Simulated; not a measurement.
# Run report: Si31C31, geometry relaxation (part 2 of 2)

Si31C31 (defect cell, 62 atoms in the cell); DFT, PBEsol, PAW, plane waves; cutoff 420 eV, 1×1×1 k-mesh, Fermi–Dirac smearing of 0.01 eV.

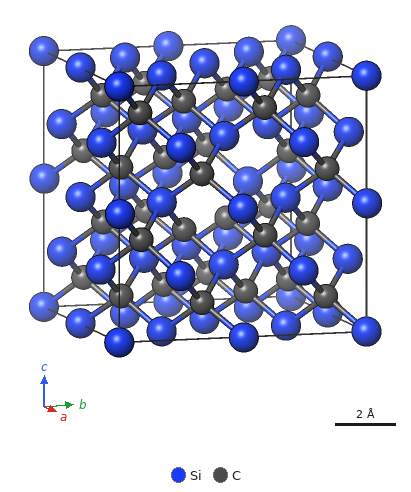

The starting structure (ball-and-stick view of the cell of the calculation, seen slightly off an axis).

```
SCF converged after 6 iterations
Magnetization: 2.0000 μB (125.0000 up, 123.0000 down)
Absolute magnetization: 2.1528 μB (∫|ρ↑−ρ↓|, with the PAW one-centre terms)
Spin contamination: 0.0097 ħ² per cell (⟨S²⟩ above its minimum at these occupations)
Per-site moments (μB) at R_I (Å): [(6.247494177754157e-5, 0.7768178158803839), (0.004056170635921789, 0.7741238343732422), (0.004061385227037567, 0.7742700394749956), (0.0001622136102262173, 0.7748289476383446), (0.004058930820184695, 0.7742205113977728), (0.0001620026118914292, 0.7748542649512762), (0.0001617489780055151, 0.7747960436925263), (-0.0006504524814203699, 0.7760094781894553), (-1.7157
Free energy (F): -26922.675588 eV
Harris-Foulkes:  -26922.675588 eV  (|F-HF|=2.23e-9)
Internal energy: -26922.675588 eV  (E = F + TS)
E sigma→0 (E₀):  -26922.675588 eV
Fermi energy:    10.011587 eV
--- Per-component energies (eV) ---
  E_band       = 768.125207
  E_kinetic    = 4173.727645
  E_local      = -3658.238882  (includes V_loc(G=0)·N_el)
  E_nonlocal   = 1613.842190
  E_hartree    = 1149.064728
  E_xc         = -3235.178577
  E_vxc        = -3372.827955  (∫ρ·V_xc dr)
  E_paw        = -18422.932603  (= ΣΔE_a)
  E_vpaw       = -286.506081  (= ΣTr[D̂ρ^β])
  E_aug_tail   = 0.000360  (compensation charges beyond the density's cutoff)
  E_ewald      = -8544.592944
  E_core_change = 1.632496  (= ΣΔE_core)
  E_smearing   = -0.000000  (= −TS)
  E_closure    = 0.000000  (closes the sum)
  Σ components = -26922.675588   (vs F -26922.675588, Δ=0.00e0)
--- Forces (eV/Å), atoms counted from 1 ---
  atom   1  Si    -0.00026575     0.00112539     0.00362196
  atom   2  Si    -0.00393214    -0.00122371     0.00086163
  atom   3  Si     0.00059255     0.00088843    -0.00092738
  atom   4  Si    -0.00381139    -0.00703324    -0.00567578
  atom   5  Si     0.00902362    -0.00202975     0.00113215
  atom   6  Si    -0.00400131     0.00498077    -0.00463248
  atom   7  Si    -0.00511373     0.00110658    -0.00207987
  atom   8  Si    -0.00146505    -0.00267412     0.00038033
  atom   9  Si     0.01179789     0.01039719    -0.00339376
  atom  10  Si     0.00665468     0.00337411    -0.00592543
  atom  11  Si     0.00778780    -0.00570586    -0.00369253
  atom  12  Si     0.00224006    -0.00174948     0.00319237
  atom  13  Si    -0.00521985     0.00115429    -0.00547272
  atom  14  Si    -0.00700849    -0.00264923    -0.00709878
  atom  15  Si    -0.00375428     0.01237494     0.01491640
  atom  16  Si     0.00947703     0.00464665     0.00784551
  atom  17  Si     0.00447230     0.00120638    -0.00311742
  atom  18  Si     0.00002377    -0.00126224     0.00816596
  atom  19  Si     0.01003264    -0.00724800    -0.00751184
  atom  20  Si     0.00738296     0.00619440     0.00234810
  atom  21  Si    -0.00625836    -0.01398609    -0.00467659
  atom  22  Si    -0.01364100    -0.00566109     0.01236421
  atom  23  Si     0.00752674    -0.00715983     0.00620088
  atom  24  Si     0.00209402    -0.00110708     0.01011054
  atom  25  Si     0.00017702    -0.00200865     0.00523457
  atom  26  Si    -0.00567035     0.00749425     0.00455634
  atom  27  Si    -0.00974162    -0.00550889    -0.01214642
  atom  28  Si     0.00621412    -0.00245497     0.01141611
  atom  29  Si    -0.00313033     0.00672299    -0.01448967
  atom  30  Si    -0.00498704    -0.00932174     0.01164572
  atom  31  Si     0.01541073     0.00952140     0.00029803
  atom  32  C     -0.00194313     0.00191531    -0.00710076
  atom  33  C     -0.00308573    -0.00222393     0.00385216
  atom  34  C     -0.00202698    -0.00390342    -0.00600538
  atom  35  C      0.00383038     0.00996232     0.00696681
  atom  36  C     -0.00276632    -0.00072683    -0.00285103
  atom  37  C      0.00460019     0.00446195     0.00764875
  atom  38  C      0.00589279     0.00359315    -0.00077206
  atom  39  C     -0.00215869     0.00359133    -0.00370566
  atom  40  C     -0.00512414    -0.00663216     0.00706433
  atom  41  C     -0.00529228     0.00396300    -0.00416958
  atom  42  C     -0.00137483    -0.00583309    -0.00129187
  atom  43  C      0.00396318     0.00214931    -0.00319612
  atom  44  C     -0.00598559     0.00474410     0.00009962
  atom  45  C      0.00265787    -0.00069194     0.00156838
  atom  46  C     -0.00208579    -0.00603682    -0.00049371
  atom  47  C     -0.00348044    -0.00362258    -0.00463489
  atom  48  C     -0.00250615     0.00021683     0.00536659
  atom  49  C      0.00266883     0.00361500    -0.00144750
  atom  50  C     -0.00258858    -0.00203653    -0.00295262
  atom  51  C      0.00031389    -0.00004043    -0.00662985
  atom  52  C      0.00752342     0.00392640     0.00146000
  atom  53  C     -0.00144821    -0.00190045    -0.00323480
  atom  54  C     -0.00491691     0.00166091    -0.00596552
  atom  55  C     -0.00171971     0.00182268    -0.00167020
  atom  56  C      0.00017685     0.00181876     0.00266437
  atom  57  C     -0.00212705     0.00108904    -0.00118423
  atom  58  C     -0.00076487     0.00247149     0.00478439
  atom  59  C     -0.00078017     0.00139691    -0.00037854
  atom  60  C     -0.00052755     0.00174160    -0.00270565
  atom  61  C      0.00127611    -0.01059202    -0.00024030
  atom  62  C     -0.00307069    -0.00224063    -0.00430417
  max |Σ_I F_I| component: 6.31e-5 eV/Å
--- Band table (eV) ---
  k-point 0 ↑: bands = ["-6.1062", "-5.3713", "-5.3706", "-5.1670", "-4.6046", "-4.6039", "-4.3250", "-3.8399", "-3.8392", "-3.7691", "-3.6444", "-3.2213", "-3.2207", "-3.1815", "-3.1530", "-3.1524", "-2.9246", "-2.7468", "-2.7462", "-2.3117", "-2.1904", "-2.1898", "-1.9021", "-1.9016", "-1.8079", "-1.6518", "-1.6423", "-1.6414", "-1.4911", "-1.4548", "-1.4544", "0.8466", "0.9448", "0.9451", "1.1385", "1.4838", "1.4844", "1.7629", "1.7634", "1.7679",
      "1.7930", "1.9080", "1.9084", "1.9087", "1.9244", "1.9247", "1.9803", "2.3687", "2.4206", "2.4209", "2.7149", "2.7152", "3.1935", "3.5033", "3.7884", "3.7887", "3.8337", "3.8341", "3.8693", "3.8860", "3.9744", "3.9748", "4.1148", "4.1150", "4.2731", "4.5858", "4.5867", "4.6896", "4.9019", "4.9024", "4.9758", "5.2907", "5.3415", "5.3598", "5.3601", "5.4026", "5.4027", "5.4911", "5.4915", "5.5138",
      "5.7028", "5.7031", "5.7471", "5.8602", "5.8608", "5.9784", "6.0499", "6.2363", "6.2368", "6.4313", "6.4317", "6.5699", "6.5819", "6.6388", "6.6392", "6.7604", "6.7609", "6.8343", "6.8346", "6.8523", "6.9364", "6.9833", "6.9839", "7.0423", "7.1201", "7.1203", "7.2148", "7.3370", "7.3377", "7.4625", "7.5882", "7.6840", "7.7055", "7.8102", "7.8109", "7.9251", "7.9256", "8.0670", "8.0679", "8.3403",
      "8.4833", "8.4842", "8.6486", "9.5969", "9.5973", "11.1777", "11.1820", "11.4095", "11.4296", "11.4339", "12.4049", "12.6096", "12.6107", "13.1174", "13.2017", "13.2671", "13.2676", "13.4354", "13.4373", "13.4801", "13.5570", "13.5585", "14.1090", "14.2135", "14.2170", "14.2175", "14.3752", "14.3755", "14.3763", "14.4594", "14.4729", "14.4732", "14.6107", "14.6122", "14.7696", "14.7810", "14.7811", "15.0078", "15.1443", "15.3644",
      "15.3650", "15.6009", "15.6016", "15.6494", "15.7559", "16.1435", "16.1438", "16.1694", "16.3736", "16.4158", "16.4183", "16.4190", "16.4607", "16.4612", "16.4874", "16.5039", "16.5046", "16.6350", "16.6360", "16.7347", "16.7350", "16.8200", "16.8208", "16.8323", "16.8743", "16.9546", "17.0242"]
  k-point 0 ↓: bands = ["-6.0837", "-5.3441", "-5.3433", "-5.1486", "-4.5738", "-4.5732", "-4.2950", "-3.8118", "-3.8112", "-3.7448", "-3.5882", "-3.2051", "-3.2044", "-3.1580", "-3.1056", "-3.1052", "-2.9034", "-2.6896", "-2.6889", "-2.2844", "-2.1547", "-2.1540", "-1.8747", "-1.8742", "-1.7751", "-1.6239", "-1.6230", "-1.6220", "-1.2472", "-1.2334", "-1.2327", "0.8705", "0.9686", "0.9688", "1.1499", "1.5037", "1.5043", "1.7755", "1.7760", "1.7769",
      "1.8143", "1.9274", "1.9280", "1.9364", "1.9707", "1.9715", "2.0088", "2.3963", "2.4511", "2.4514", "2.7589", "2.7593", "3.2359", "3.5706", "3.8054", "3.8057", "3.8687", "3.8691", "3.8929", "3.9067", "3.9979", "3.9983", "4.1466", "4.1468", "4.2950", "4.6376", "4.6386", "4.7606", "4.9306", "4.9311", "5.0147", "5.3132", "5.3780", "5.3825", "5.3827", "5.4265", "5.4267", "5.5246", "5.5250", "5.5369",
      "5.7343", "5.7346", "5.7828", "5.9037", "5.9043", "6.0161", "6.0734", "6.2715", "6.2720", "6.4910", "6.4912", "6.6100", "6.6460", "6.6741", "6.6744", "6.7852", "6.7857", "6.8726", "6.8767", "6.8770", "6.9580", "7.0159", "7.0164", "7.0757", "7.2041", "7.2044", "7.2508", "7.3731", "7.3738", "7.5092", "7.6646", "7.7364", "7.8487", "7.8493", "7.9547", "7.9744", "7.9749", "8.1200", "8.1210", "8.3859",
      "8.5391", "8.5399", "9.0902", "10.4257", "10.4265", "11.1904", "11.1949", "11.4274", "11.4482", "11.4523", "12.4359", "12.6331", "12.6341", "13.1331", "13.2220", "13.2890", "13.2896", "13.4606", "13.4625", "13.4952", "13.5781", "13.5795", "14.1200", "14.2261", "14.2343", "14.2348", "14.3934", "14.3938", "14.3949", "14.4767", "14.4903", "14.4906", "14.6392", "14.6406", "14.8010", "14.8012", "14.8055", "15.0678", "15.1856", "15.3847",
      "15.3852", "15.6358", "15.6365", "15.6902", "15.7973", "16.1626", "16.1629", "16.2055", "16.4069", "16.4263", "16.4271", "16.4320", "16.4738", "16.4743", "16.5061", "16.5172", "16.5178", "16.6842", "16.6853", "16.7561", "16.7564", "16.8457", "16.8465", "16.8649", "16.8805", "16.9723", "17.0496"]
--- Relaxed structure (4 steps of the walk, 4 accepted, 0 SCFs on fresh bases) ---
  F+E_penalty+E_count = -26922.67558806 eV   max|allowed force component| = 1.541e-2 eV/Å
  atoms:
    - { symbol: Si, position: [0.0010360067330383537, 1.000287564262833, 0.0007131228590577197] }
    - { symbol: Si, position: [0.000289527877485609, -0.0005080553690729315, 0.5000780253879641] }
    - { symbol: Si, position: [0.00025402901701944365, 0.49960340346133, 0.9999319748710555] }
    - { symbol: Si, position: [0.0017111520116990444, 0.49960758036689557, 0.5000885318821662] }
    - { symbol: Si, position: [0.5003474027019826, 0.99949955449274, -5.8716392529053124e-5] }
    - { symbol: Si, position: [0.5004076626099072, 1.0008462061731664, 0.5001219122986962] }
    - { symbol: Si, position: [0.500427107678391, 0.4995870854616779, 0.0013788298271040077] }
    - { symbol: Si, position: [0.25066881265410296, 0.2498994837656821, 0.9995626404492289] }
    - { symbol: Si, position: [0.25158313963976364, 0.25078953451899433, 0.4994170301903616] }
    - { symbol: Si, position: [0.2512097768437551, 0.75034615714858, 0.0006245723450108602] }
    - { symbol: Si, position: [0.25232724758592506, 0.7462805242667206, 0.49971967124222433] }
    - { symbol: Si, position: [0.7511071782410721, 0.2505046039457462, 1.0004605540373348] }
    - { symbol: Si, position: [0.7470797343204147, 0.2516023526841013, 0.4997103323181159] }
    - { symbol: Si, position: [0.7510045088737815, 0.7502091452161226, 1.0019090532601085] }
    - { symbol: Si, position: [0.7535153502043034, 0.7525475192668805, 0.5019509261804698] }
    - { symbol: Si, position: [0.25064553326020095, 0.9990810482907945, 0.2503489080134923] }
    - { symbol: Si, position: [0.2512203065403668, 1.0000737014719943, 0.7508629823693928] }
    - { symbol: Si, position: [0.2516351793500134, 0.49889707424876373, 0.251291724901891] }
    - { symbol: Si, position: [0.2523085160138643, 0.49924063227651255, 0.7467754586048001] }
    - { symbol: Si, position: [0.7511165737281292, 5.840700545537995e-5, 0.25093649136145474] }
    - { symbol: Si, position: [0.7509533804903892, 0.0014642383183498704, 0.7506358576025162] }
    - { symbol: Si, position: [0.7471636635271269, 0.49923857752793, 0.2519454333769232] }
    - { symbol: Si, position: [0.753222667811815, 0.501881156435266, 0.7528890997516317] }
    - { symbol: Si, position: [-0.00013638005754690368, 0.24987805344878622, 0.25031089188005573] }
    - { symbol: Si, position: [1.000795553365449, 0.250509730036742, 0.7507898450985683] }
    - { symbol: Si, position: [0.0009101309116472302, 0.7503435736062434, 0.25090816555864925] }
    - { symbol: Si, position: [1.002227596166346, 0.7502119222806162, 0.75072353572226] }
    - { symbol: Si, position: [0.4996789115237669, 0.25082867820076454, 0.2512651208918558] }
    - { symbol: Si, position: [0.5000035573607269, 0.25160483203855455, 0.7467736242389087] }
    - { symbol: Si, position: [0.500034292112776, 0.7463020548807701, 0.2520210243586904] }
    - { symbol: Si, position: [0.502243921343769, 0.7525614578010633, 0.753192337664219] }
    - { symbol: C, position: [0.125827191804542, 0.12502117587360342, 0.12551686242010646] }
    - { symbol: C, position: [0.12457511145280467, 0.12380360090206327, 0.6245111226716357] }
    - { symbol: C, position: [0.12458244871842962, 0.6240099859763781, 0.12429779982418365] }
    - { symbol: C, position: [0.12542665265332362, 0.6253541677956411, 0.6258466440870473] }
    - { symbol: C, position: [0.6248167957964693, 0.1238038053780595, 0.12424453923461921] }
    - { symbol: C, position: [0.6261265860866492, 0.12468626210862123, 0.6258160292990074] }
    - { symbol: C, position: [0.6261645525927121, 0.6253777286910217, 0.125145146228513] }
    - { symbol: C, position: [0.37524998644800456, 0.37443165740306544, 0.12438812524874583] }
    - { symbol: C, position: [0.36666521815776965, 0.3659383224229064, 0.6325015624195118] }
    - { symbol: C, position: [0.37658676288728593, 0.8749821687789271, 0.1248688774665108] }
    - { symbol: C, position: [0.37821909112522173, 0.8727593987048864, 0.6244215747969766] }
    - { symbol: C, position: [0.8757752065720051, 0.3757537436090175, 0.1247946651912588] }
    - { symbol: C, position: [0.8735413364241554, 0.37749525509086945, 0.6243757702633148] }
    - { symbol: C, position: [0.8760110273545981, 0.8752318744546848, 0.12605220059379632] }
    - { symbol: C, position: [0.8757624164288355, 0.8749777400801664, 0.627523960290635] }
    - { symbol: C, position: [0.375256614899076, 0.12390266457713037, 0.37495887371139586] }
    - { symbol: C, position: [0.37656215223177464, 0.12439055942127018, 0.8754356738310584] }
    - { symbol: C, position: [0.36662026723425944, 0.6320953327863639, 0.36631826139194756] }
    - { symbol: C, position: [0.37817246227167906, 0.6238864175850002, 0.8733353414615999] }
    - { symbol: C, position: [0.8757771636033755, 0.12437094720137737, 0.3762809840792258] }
    - { symbol: C, position: [0.875953269108599, 0.12557312438723223, 0.875654277755751] }
    - { symbol: C, position: [0.8736385985006383, 0.6238885758205147, 0.3778631718519068] }
    - { symbol: C, position: [0.8757655407833763, 0.627068596397394, 0.8754657091560426] }
    - { symbol: C, position: [0.12470748507906308, 0.3744201179528204, 0.37491494242243056] }
    - { symbol: C, position: [0.12513488150452845, 0.37576455547047, 0.8754494128112716] }
    - { symbol: C, position: [0.12516932520006607, 0.8749851191843958, 0.3762645847099395] }
    - { symbol: C, position: [0.12637612256943093, 0.8752136560348955, 0.8757101000492792] }
    - { symbol: C, position: [0.6329475221454218, 0.3658368128118024, 0.36622998621328057] }
    - { symbol: C, position: [0.6247029140403322, 0.37750664469074263, 0.873195344601383] }
    - { symbol: C, position: [0.624704728280679, 0.8727744796800542, 0.37793600640601543] }
    - { symbol: C, position: [0.627831527603413, 0.874963711197621, 0.8754414873599328] }
--- Löwdin populations: 62 sites ---
  site symbol       q [e]    m [muB]
     0     Si      2.9598     0.0000
     1     Si      2.9591     0.0037
     2     Si      2.9590     0.0037
     3     Si      2.9532     0.0001
     4     Si      2.9592     0.0037
     5     Si      2.9532     0.0001
     6     Si      2.9532     0.0001
     7     Si      2.9613    -0.0029
     8     Si      2.9482    -0.0123
     9     Si      2.9707    -0.0018
    10     Si      2.9583    -0.0122
    11     Si      2.9708    -0.0018
    12     Si      2.9584    -0.0123
    13     Si      2.9547    -0.0010
    14     Si      3.1598     0.0012
    15     Si      2.9614    -0.0029
    16     Si      2.9707    -0.0018
    17     Si      2.9480    -0.0123
    18     Si      2.9585    -0.0122
    19     Si      2.9709    -0.0018
    20     Si      2.9546    -0.0010
    21     Si      2.9582    -0.0123
    22     Si      3.1623     0.0011
    23     Si      2.9613    -0.0029
    24     Si      2.9708    -0.0018
    25     Si      2.9707    -0.0018
    26     Si      2.9546    -0.0010
    27     Si      2.9480    -0.0123
    28     Si      2.9585    -0.0122
    29     Si      2.9583    -0.0122
    30     Si      3.1596     0.0012
    31      C      4.9571     0.0032
    32      C      4.9452     0.0287
    33      C      4.9453     0.0287
    34      C      4.9674     0.0036
    35      C      4.9449     0.0288
    36      C      4.9673     0.0036
    37      C      4.9673     0.0036
    38      C      4.9619     0.0052
    39      C      4.8511     0.5387
    40      C      4.9530     0.0487
    41      C      4.9308     0.0043
    42      C      4.9531     0.0488
    43      C      4.9306     0.0043
    44      C      4.9594     0.0034
    45      C      4.9577     0.0022
    46      C      4.9616     0.0052
    47      C      4.9530     0.0487
    48      C      4.8512     0.5390
    49      C      4.9309     0.0043
    50      C      4.9528     0.0489
    51      C      4.9595     0.0034
    52      C      4.9310     0.0043
    53      C      4.9578     0.0022
    54      C      4.9617     0.0052
    55      C      4.9530     0.0488
    56      C      4.9530     0.0488
    57      C      4.9596     0.0034
    58      C      4.8509     0.5397
    59      C      4.9306     0.0043
    60      C      4.9308     0.0043
    61      C      4.9576     0.0023
  spilling = 0.009950 (of n_electrons = 248.000000)
```

Results in brief:

```csv
quantity,value
outcome,converged
electrons treated,248
free energy,−26922.6756 eV
Fermi energy,10.012 eV
net moment of the cell,2.00 μB
largest force (length of the vector) at the end,0.020 eV/Å
hardware,"7 CPU threads, shared host"
wall time,34 s (CPU time 3.7 min)
peak memory,1.7 GiB
```

Notes:

The k-point mesh may be coarse for a cell of this size, so the results may not be converged.
